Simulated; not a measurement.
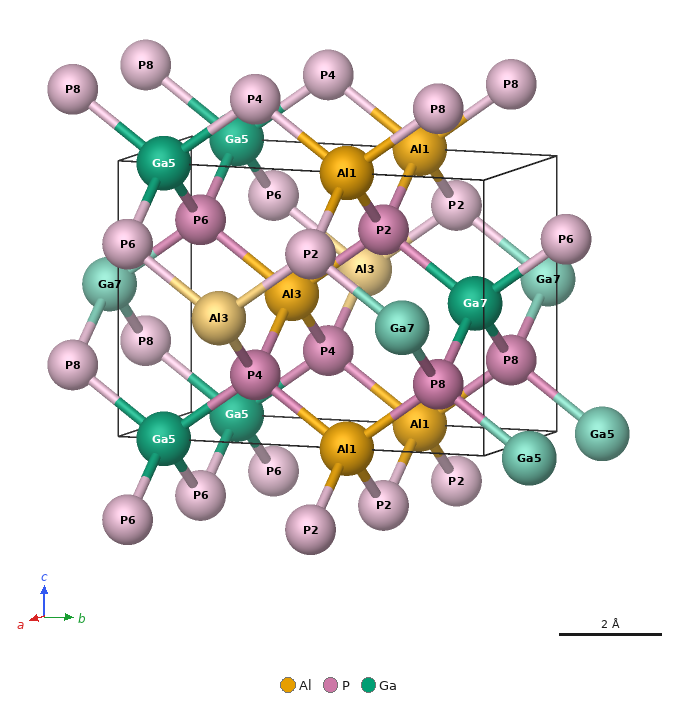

Fig. 1: The input geometry (ball-and-stick view of the cell of the calculation, seen slightly off an axis; neighbours outside the cell are drawn fainter; atoms are numbered from 1 in the order of the input). An atom can appear more than once, as a periodic image. Near neighbours in the periodic cell (some may lie outside the picture): Al has 4 P at 2.37 Å; P has 3 Al at 2.37 Å and 1 Ga at 2.37 Å; Ga has 4 P at 2.36 to 2.37 Å; P has 1 Al at 2.37 Å and 3 Ga at 2.36 to 2.37 Å.

**Band-structure calculation of AlGaP2**

System: AlGaP2 (Pmn2₁, 8 atoms in the cell).
Method: DFT, r2SCAN, plane waves, PAW, no spin polarisation.

The structure was built on a prototype by a generator; it need not be a known phase. The geometry comes from this level: r2SCAN. Figures and captions count atoms from 1; the log counts them from 0 in places.

Output:
```
scf.n_extra_bands = 6 over 26 filled bands (N_el = 52.0): the run solves 32 bands
Engine: dft, aarch64-unknown-linux-gnu
Pseudopotentials: kind: paw
Pseudopotential: Al, paw, valence charge 3, recommended cutoff 500 eV (meta_gga), Al.paw
Pseudopotential: P, paw, valence charge 5, recommended cutoff 500 eV (meta_gga), P.paw
Pseudopotential: Ga, paw, valence charge 13, recommended cutoff 500 eV (meta_gga), Ga.paw
Functional definition: r2SCAN
  parameter k0 = 0.174
  parameter k1 = 0.065
  parameter a1 = 4.9479
  exchange = r2scan_x(k0 = k0, k1 = k1, a1 = a1)
  correlation = r2scan_c
Crystal: 8 atoms, lattice volume = 163.293 Å³
Basis set: ecut = 500 eV, 4129 PW (Γ), exchange–correlation on 120×240×160 points (64 copies of the dense FFT grid, shifted against one another)
Bands: 32, of which v1, the nominal top of the filled ones, is band 26 counted from 1 (25 counted from 0)
Symmetry: 4 space group operations
Space group: Pmn21 (ITA 31), of the structure as read, at distance tolerance 5.5e-5 Å
k-points: 48 of 144 (time reversal used)
Non-local potential: Al, projectors of the file, l = 0: 2, l = 1: 2, l = 2: 1
Non-local potential: P, projectors of the file, l = 0: 2, l = 1: 2, l = 2: 2
Non-local potential: Ga, projectors of the file, l = 0: 2, l = 1: 2, l = 2: 3, l = 3: 1
PAW form: soft (Blöchl's): semilocal exchange-correlation on the pseudo side does not see the compensation charge
PAW frozen core: Al, regenerated for the run's functional (the file was generated under x = pbe(κ = 0.804, μ = 0.2195149727645171), c = pbe(β = 0.06672455060314922))
PAW frozen core: P, regenerated for the run's functional (the file was generated under x = pbe(κ = 0.804, μ = 0.2195149727645171), c = pbe(β = 0.06672455060314922))
PAW frozen core: Ga, regenerated for the run's functional (the file was generated under x = pbe(κ = 0.804, μ = 0.2195149727645171), c = pbe(β = 0.06672455060314922))
PAW one-centre angular grid: Al, 302 points (default); XC on 160 Gauss nodes
PAW one-centre angular grid: P, 302 points (default); XC on 160 Gauss nodes
PAW one-centre angular grid: Ga, 590 points (default); XC on 160 Gauss nodes
Initial density: superposition of atomic densities (neutral atoms: chi_scale 0, normalization atom), corrected by the library's trained network
Initial wavefunctions: pseudopotential atomic-orbital guess
Functional: x = r2scan, c = r2scan; τ floored in thin density (d = 2e-4 eV/Å³)
SCF iter   1: F=—  HF=-11702.994952 eV  |F-HF|=—  |Δ(HF+E_count)|=         —  Δρ=6.01e-3  dr2=4.26e-2  dr2_τ=4.02e-2  ethr=1.77e-3  ⟨swp⟩=6.1  Hψ=6429  notcnv=0  defer=181
preconditioner: auto → Resta (q_TF=auto, 2.255 Å⁻¹)  ε∞=3.7  [insulator: Δε(μ)=1.843 eV  Ē_g=12.642 eV  n_scr=32 (ndim 8)  ℏωp=21.0 eV  f_vac=0.000  ε∞_Penn≈3.7]
SCF iter   2: F=—  HF=-11703.074063 eV  |F-HF|=—  |Δ(HF+E_count)|=   7.91e-2  Δρ=2.24e-3  dr2=6.91e-3  dr2_τ=1.91e-4  ethr=8.20e-5  ⟨swp⟩=3.0  Hψ=3373  notcnv=0  defer=192
SCF iter   3: F=—  HF=-11703.073334 eV  |F-HF|=—  |Δ(HF+E_count)|=   7.29e-4  Δρ=1.68e-3  dr2=3.11e-3  dr2_τ=3.59e-5  ethr=1.33e-5  ⟨swp⟩=2.0  Hψ=2795  notcnv=0  defer=192
SCF iter   4: F=—  HF=-11703.073365 eV  |F-HF|=—  |Δ(HF+E_count)|=   3.10e-5  Δρ=5.36e-4  dr2=4.52e-4  dr2_τ=5.96e-6  ethr=5.97e-6  ⟨swp⟩=3.0  Hψ=2301  notcnv=0  defer=191
SCF iter   5: F=—  HF=-11703.073304 eV  |F-HF|=—  |Δ(HF+E_count)|=   6.12e-5  Δρ=1.07e-4  dr2=2.29e-5  dr2_τ=3.81e-7  ethr=8.69e-7  ⟨swp⟩=3.0  Hψ=2762  notcnv=0  defer=191
SCF iter   6: F=—  HF=-11703.073283 eV  |F-HF|=—  |Δ(HF+E_count)|=   2.02e-5  Δρ=2.06e-5  dr2=1.44e-6  dr2_τ=1.42e-8  ethr=4.40e-8  ⟨swp⟩=2.0  Hψ=2078  notcnv=0  defer=191
SCF iter   7: F=-11703.073283 eV  HF=-11703.073283 eV  |F-HF|=8.42e-9  |Δ(HF+E_count)|=   3.12e-8  Δρ=4.50e-6  dr2=6.43e-8  dr2_τ=1.49e-9  ethr=1.92e-10  ⟨swp⟩=19.3  Hψ=15415  notcnv=0
SCF 1 converged in 7 iterations: F = -11703.073283 eV  dr2 = 6.43e-8
  greatest PAW one-centre occupation: 0.993 electrons in one spin orbital (limit 2), on the Ga atom at site 4 (counted from 0), in its partial waves of l = 2
```

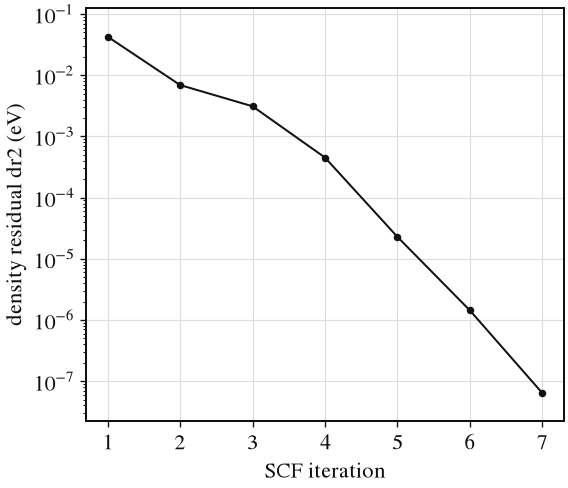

Fig. 2: Convergence of the self-consistent field: density residual dr2 against the SCF iteration. The residual falls at every step.

```
NSCF: frozen V_eff on 8 k-points
SCF converged after 7 iterations
Free energy (F): -11703.073283 eV
Harris-Foulkes:  -11703.073283 eV  (|F-HF|=8.42e-9)
Internal energy: -11703.073283 eV  (E = F + TS)
E sigma→0 (E₀):  -11703.073283 eV
Fermi energy:    5.829889 eV
--- Per-component energies (eV) ---
  E_band       = -148.901562
  E_kinetic    = 558.745335
  E_local      = -5391.117245  (includes V_loc(G=0)·N_el)
  E_nonlocal   = 1007.884813
  E_hartree    = 2493.814422
  E_xc         = -433.129510
  E_vxc        = -442.755932  (∫ρ·V_xc dr)
  E_paw        = -7258.211743  (= ΣΔE_a)
  E_vpaw       = -889.452551  (= ΣTr[D̂ρ^β])
  E_aug_tail   = -0.000082  (compensation charges beyond the density's cutoff)
  E_vtau       = 20.157914  (kinetic-family band-sum trace: ∫τ·v_τ [+ j·A + Jᵃ·Aᵃ] dr)
  E_ewald      = -2679.269549
  E_core_change = -1.789724  (= ΣΔE_core)
  E_smearing   = -0.000000  (= −TS)
  E_closure    = 0.000000  (closes the sum)
  Σ components = -11703.073283   (vs F -11703.073283, Δ=0.00e0)
--- Forces (eV/Å), atoms counted from 1 ---
  atom   1  Al     0.00000000    -0.00017269     0.00016512
  atom   2  P     -0.00000000    -0.00207377    -0.00164695
  atom   3  Al     0.00000000     0.00017269     0.00016512
  atom   4  P     -0.00000000     0.00207377    -0.00164695
  atom   5  Ga    -0.00000000    -0.00032106    -0.00086204
  atom   6  P      0.00000000     0.00266013     0.00234896
  atom   7  Ga    -0.00000000     0.00032106    -0.00086204
  atom   8  P      0.00000000    -0.00266013     0.00234896
  max |Σ_I F_I| component: 1.02e-5 eV/Å
--- Stress (GPa, compression-positive) ---
        0.019150       0.000000       0.000000
        0.000000       0.010561       0.000000
        0.000000       0.000000       0.012518
  P = ⅓ Tr σ = 0.0141 GPa (0.141 kbar)
--- Band table (eV; the first three rows and the last of 48) ---
  k-point 0: bands = ["-9.0030", "-8.9485", "-8.9305", "-8.9043", "-8.8877", "-8.8697", "-8.8320", "-8.8135", "-8.8126", "-8.8017", "-6.6689", "-4.8702", "-4.8374", "-3.8984", "-0.4689", "0.8437", "0.9867", "2.6290", "2.6373", "3.3396", "3.3522", "4.7473", "4.7598", "5.8206", "5.8252", "5.8299", "7.7237", "8.2285", "8.8109", "9.7276", "9.8555", "10.3792"]
  k-point 1: bands = ["-9.0002", "-8.9531", "-8.9287", "-8.9025", "-8.8921", "-8.8729", "-8.8302", "-8.8140", "-8.8111", "-8.8020", "-6.5524", "-4.8456", "-4.8014", "-4.2353", "-0.1378", "0.3957", "0.6828", "3.2430", "3.2619", "3.4499", "3.4658", "4.7625", "4.7808", "5.1669", "5.5443", "5.5535", "7.8206", "8.4439", "9.1723", "9.6552", "9.9901", "10.1053"]
  k-point 2: bands = ["-8.9919", "-8.9650", "-8.9232", "-8.9024", "-8.8975", "-8.8806", "-8.8256", "-8.8160", "-8.8080", "-8.8030", "-6.2117", "-5.0262", "-4.7245", "-4.6783", "-0.2536", "-0.1883", "1.2981", "3.7720", "3.7791", "3.8254", "4.2855", "4.3712", "4.7495", "4.8258", "4.9403", "4.9970", "8.0882", "8.7299", "8.8010", "9.4156", "9.5178", "10.5859"]
  k-point 47: bands = ["-8.9925", "-8.9925", "-8.9088", "-8.9088", "-8.8794", "-8.8794", "-8.8211", "-8.8211", "-8.8062", "-8.8062", "-4.4355", "-4.4355", "-4.2377", "-4.2377", "-0.5068", "-0.5068", "0.2867", "0.2867", "2.7558", "2.7558", "2.9926", "2.9926", "4.0110", "4.0110", "4.1240", "4.1240", "9.6468", "9.6468", "10.2850", "10.2850", "10.4584", "10.4584"]
```

File bands.tsv:
```
# k_distance	band_0	band_1	band_2	band_3	band_4	band_5	band_6	band_7	band_8	band_9	band_10	band_11	band_12	band_13	band_14	band_15	band_16	band_17	band_18	band_19	band_20	band_21	band_22	band_23	band_24	band_25	band_26	band_27	band_28	band_29	band_30	band_31
# fermi_ev = 5.829889
# lock_threshold_ev = 1e-6
# [0, 0, 0] at k_distance = 0.000000
# [0.5, 0, 0] at k_distance = 0.812468
# [0.5, 0.5, 0] at k_distance = 1.218870
# [0, 0.5, 0] at k_distance = 2.031338
# [0, 0, 0.5] at k_distance = 2.735515
# [0.5, 0, 0.5] at k_distance = 3.547983
# [0.5, 0.5, 0.5] at k_distance = 3.954386
# [0, 0.5, 0.5] at k_distance = 4.766853
# levels_relative_to = fermi_ev
# free_energy_ev = -11703.073283
# largest_residual_norms_ev = 3.074e-4 3.192e-4 2.607e-4 2.724e-4 2.507e-4 2.971e-4 1.604e-3 1.669e-3 1.993e-4 2.159e-4 1.099e-3 1.274e-3 1.052e-3 1.294e-3 2.621e-4 1.146e-3 1.068e-3 1.196e-3 7.328e-4 7.491e-4 4.554e-4 6.264e-4 8.020e-4 1.242e-3 6.445e-4 7.593e-4 1.263e-3 1.293e-3 1.571e-3 1.891e-3 1.639e-3 1.861e-3
0.000000	-14.832888	-14.778365	-14.760385	-14.734188	-14.717578	-14.699619	-14.661907	-14.643413	-14.642463	-14.631599	-12.498750	-10.700114	-10.667282	-9.728262	-6.298741	-4.986144	-4.843202	-3.200854	-3.192595	-2.490248	-2.477724	-1.082573	-1.070109	-0.009331	-0.004648	0.000000	1.893781	2.398589	2.981031	3.897679	4.025596	4.549280
0.812468	-14.827173	-14.827173	-14.733132	-14.733132	-14.700332	-14.700332	-14.660885	-14.660885	-14.631418	-14.631418	-10.700260	-10.700260	-9.732939	-9.732939	-6.303777	-6.303777	-4.845710	-4.845710	-3.185429	-3.185429	-2.480847	-2.480847	-2.476961	-2.476961	-1.067192	-1.067192	1.912927	1.912927	2.351054	2.351054	3.970040	3.970040
1.218870	-14.827746	-14.827746	-14.732295	-14.732295	-14.700277	-14.700277	-14.661097	-14.661097	-14.631416	-14.631416	-10.393423	-10.393423	-10.195840	-10.195840	-5.777651	-5.777651	-4.883558	-4.883558	-2.906182	-2.906182	-2.819405	-2.819405	-2.337688	-2.337688	-2.274316	-2.274316	3.115473	3.115473	3.406918	3.406918	3.742371	3.742371
2.031338	-14.832580	-14.777189	-14.762790	-14.734178	-14.717865	-14.699639	-14.661810	-14.643414	-14.642411	-14.631670	-12.135651	-11.805729	-9.778631	-9.753799	-6.309275	-5.545636	-3.820512	-3.735446	-2.709799	-2.229017	-2.107849	-2.044423	-1.307640	-1.101700	-0.345735	-0.107853	2.571231	2.667800	3.744742	4.356443	4.802137	4.853744
2.735515	-14.809269	-14.809269	-14.743796	-14.743796	-14.719553	-14.719553	-14.650089	-14.650089	-14.634890	-14.634890	-11.504073	-11.504073	-10.509132	-10.509132	-6.259944	-6.259944	-3.288988	-3.288988	-1.557047	-1.557047	-1.541015	-1.541015	-0.970864	-0.970864	-0.970125	-0.970125	2.386263	2.386263	3.058700	3.058700	4.338839	4.338839
3.547983	-14.821961	-14.821961	-14.739605	-14.739605	-14.709140	-14.709140	-14.650806	-14.650806	-14.636166	-14.636166	-10.546849	-10.546849	-9.661502	-9.661502	-6.514168	-6.514168	-5.587129	-5.587129	-3.475574	-3.475574	-3.194679	-3.194679	-0.980723	-0.980723	-0.972739	-0.972739	2.612670	2.612670	4.809647	4.809647	5.062372	5.062372
3.954386	-14.822365	-14.822365	-14.738687	-14.738687	-14.709322	-14.709322	-14.650999	-14.650999	-14.636132	-14.636132	-10.265437	-10.265437	-10.067565	-10.067565	-6.336693	-6.336693	-5.543143	-5.543143	-3.074117	-3.074117	-2.837325	-2.837325	-1.818879	-1.818879	-1.705930	-1.705930	3.816948	3.816948	4.455073	4.455073	4.628506	4.628506
4.766853	-14.808725	-14.808725	-14.744657	-14.744657	-14.719564	-14.719564	-14.650075	-14.650075	-14.634878	-14.634878	-11.249371	-11.249371	-10.905098	-10.905098	-5.128731	-5.128731	-4.546752	-4.546752	-1.557594	-1.557594	-1.381163	-1.381163	-1.373650	-1.373650	-1.193133	-1.193133	3.214528	3.214528	3.751680	3.751680	4.997613	4.997613
```

File rho_z.tsv:
```
# z_ang	rho[e/angstrom^3]
# format = dft-planar-average/11
# lattice	3.866728627	0.000000000	0.000000000
# lattice	0.000000000	7.730250636	0.000000000
# lattice	0.000000000	0.000000000	5.462999102
# sites	8
# site	13	0.000000000	4.833027584	-0.002030842
# site	15	1.933364313	4.834667099	4.095366126
# site	13	1.933364313	2.897223052	2.729468709
# site	15	0.000000000	2.895583537	1.363866575
# site	31	0.000000000	0.959097577	0.000896927
# site	15	1.933364313	0.965797238	4.100266442
# site	31	1.933364313	6.771153059	2.732396478
# site	15	0.000000000	6.764453398	1.368766891
0.000000	6.776661e-1
0.136575	5.899805e-1
0.273150	4.160490e-1
0.409725	2.915982e-1
0.546300	2.449186e-1
0.682875	2.391029e-1
0.819450	2.423978e-1
0.956025	2.419870e-1
1.092600	2.368680e-1
1.229175	2.312728e-1
1.365750	2.289788e-1
1.502325	2.312694e-1
1.638900	2.368687e-1
1.775475	2.420035e-1
1.912050	2.424180e-1
2.048625	2.390389e-1
2.185200	2.445181e-1
2.321775	2.903755e-1
2.458350	4.137708e-1
2.594925	5.878250e-1
2.731500	6.776661e-1
2.868075	5.899805e-1
3.004650	4.160490e-1
3.141224	2.915982e-1
3.277799	2.449186e-1
3.414374	2.391029e-1
3.550949	2.423978e-1
3.687524	2.419870e-1
3.824099	2.368680e-1
3.960674	2.312728e-1
4.097249	2.289788e-1
4.233824	2.312694e-1
4.370399	2.368687e-1
4.506974	2.420035e-1
4.643549	2.424180e-1
4.780124	2.390389e-1
4.916699	2.445181e-1
5.053274	2.903755e-1
5.189849	4.137708e-1
5.326424	5.878250e-1
```

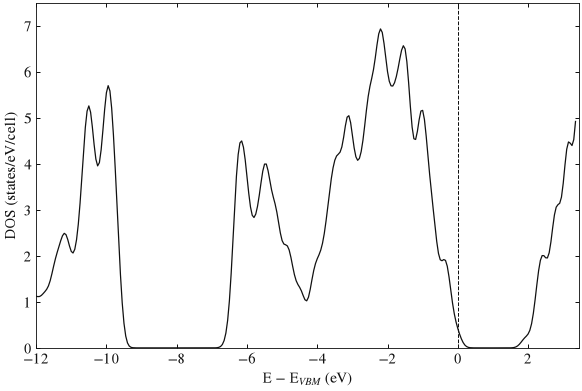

Fig. 3: Density of states (the curve is built from the levels of the k mesh with Gaussians 0.3 eV wide, which also blur the band edges), with energies from the valence-band top. There is a gap of 1.89 eV on the k-point mesh. Small ripples come from the finite k-point mesh.

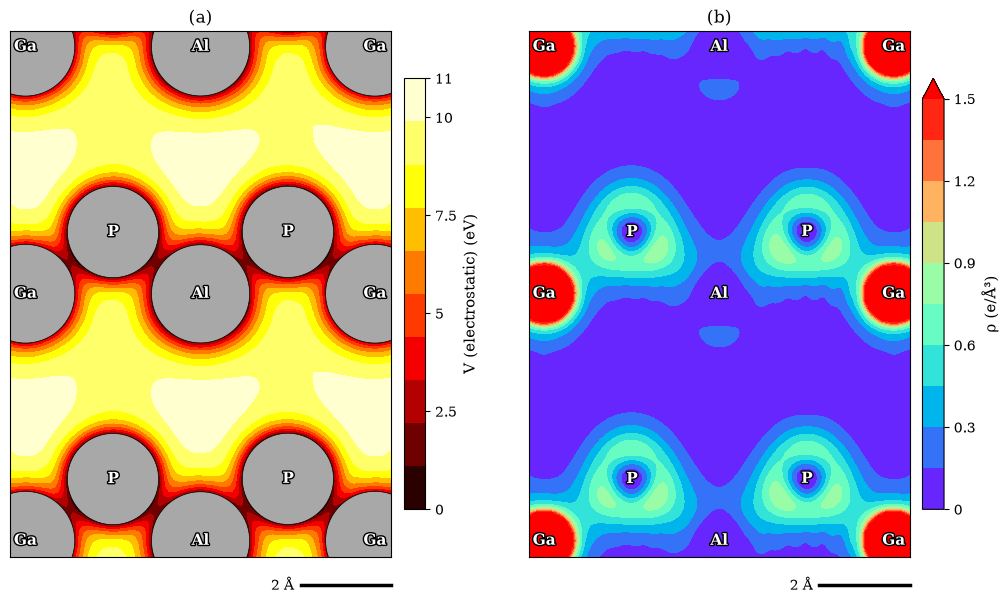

Fig. 4: (a) electrostatic potential (local pseudopotential plus Hartree) felt by an electron; (b) valence pseudo-density on the (100) plane of the conventional cell. Grey discs, where drawn, cover atomic cores. Atoms in the plane: Al, P and Ga. Ga–P (2.37 Å): the density is about 0.54 e/Å³ at the midpoint. Al–P (2.37 Å): ρ is about 0.53 e/Å³ halfway. Away from the nuclei the density in this plane falls to 0.01 e/Å³ at its lowest. Outside the cores the potential energy rises away from the atoms and is highest about 2.4 Å from the nearest atoms; outside the discs it spans about 10 eV, and its zero is arbitrary. The fields are those of the smooth PAW valence density.

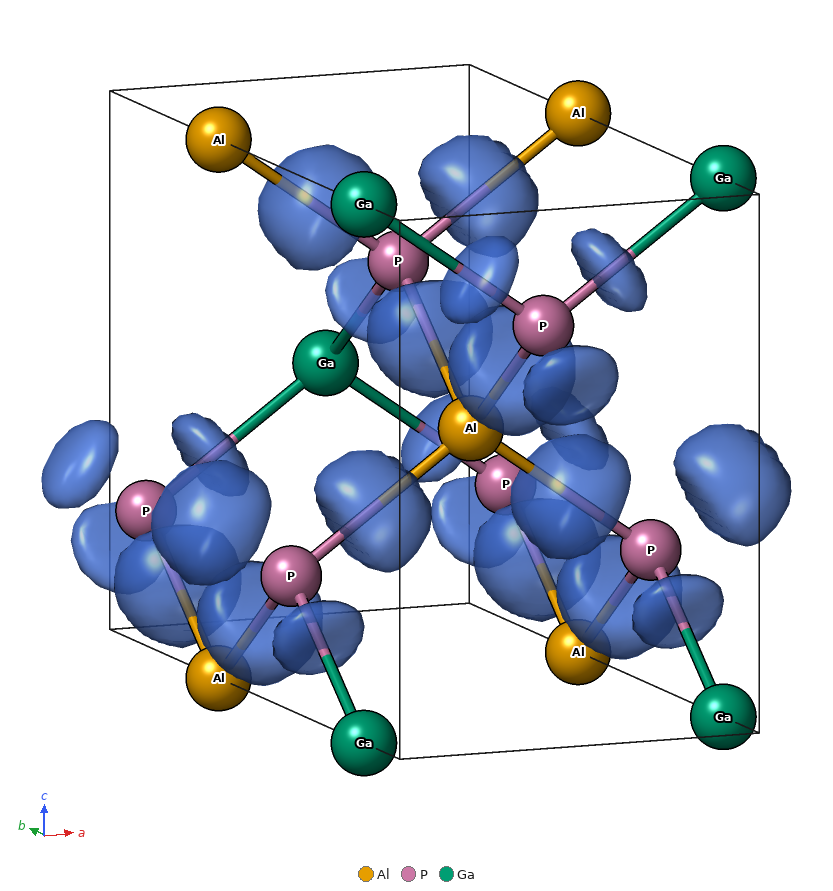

Fig. 5: Isosurface of the ELF at 0.85 (blue), seen slightly off an axis. Only the valence region is drawn (cores and ρ < 0.01 e/Å³ removed). Sticks mark near contacts. The outline is the cell set on symmetry axes. Along the contacts the grid gives the following. Ga–P (2.36 Å): the ELF is about 0.80 at the midpoint.

This output came from the following input.

The input:
```yaml
crystal:
  lattice:
    - [3.8667286266, 0.0, 0.0]
    - [0.0, 7.7302506361, 0.0]
    - [0.0, 0.0, 5.462999102]
  atoms:
    - { symbol: Al, position: [0.0, 0.6252096874, -0.0003717448] }
    - { symbol: P, position: [0.5, 0.6254217782, 0.7496552808] }
    - { symbol: Al, position: [0.5, 0.3747903126, 0.4996282552] }
    - { symbol: P, position: [0.0, 0.3745782218, 0.2496552808] }
    - { symbol: Ga, position: [0.0, 0.124070696, 0.0001641822] }
    - { symbol: P, position: [0.5, 0.124937377, 0.7505522819] }
    - { symbol: Ga, position: [0.5, 0.875929304, 0.5001641822] }
    - { symbol: P, position: [0.0, 0.875062623, 0.2505522819] }
kpoints:
  mp_grid: { grid: [6, 4, 6] }
  band_path:
    path:
      - [0.0, 0.0, 0.0]
      - [0.5, 0.0, 0.0]
      - [0.5, 0.5, 0.0]
      - [0.0, 0.5, 0.0]
      - [0.0, 0.0, 0.5]
      - [0.5, 0.0, 0.5]
      - [0.5, 0.5, 0.5]
      - [0.0, 0.5, 0.5]
    npoints: 1
hamiltonian:
  xc: r2scan
scf:
  occupations: { method: fixed }
  n_extra_bands: 6
output:
  forces: true
  stress: true
  eigenvalues: true
  write_density: true
  write_potential: true
  elf: true
  volumetric_format: npy
```

Command:
```bash
dft run input.yaml --threads 4 --pin off --max-ram 6451MiB --backend cpu --events-out ev --progress --plain --runs-dir out
```

Summary:

- outcome: converged
- space group (tolerance 0.01 Å): Pmn2₁ (31)
- electrons treated: 52
- free energy: −11703.0733 eV
- Fermi energy: 5.830 eV
- gap on the k-point mesh: 1.89 eV
- pressure: 0.01 GPa
- largest force (length of the vector): 0.004 eV/Å
- hardware: 4 threads of Arm Neoverse V2, 24 GiB of memory available, shared host
- wall time: 14 s (CPU time 54 s)
- peak memory: 0.82 GiB
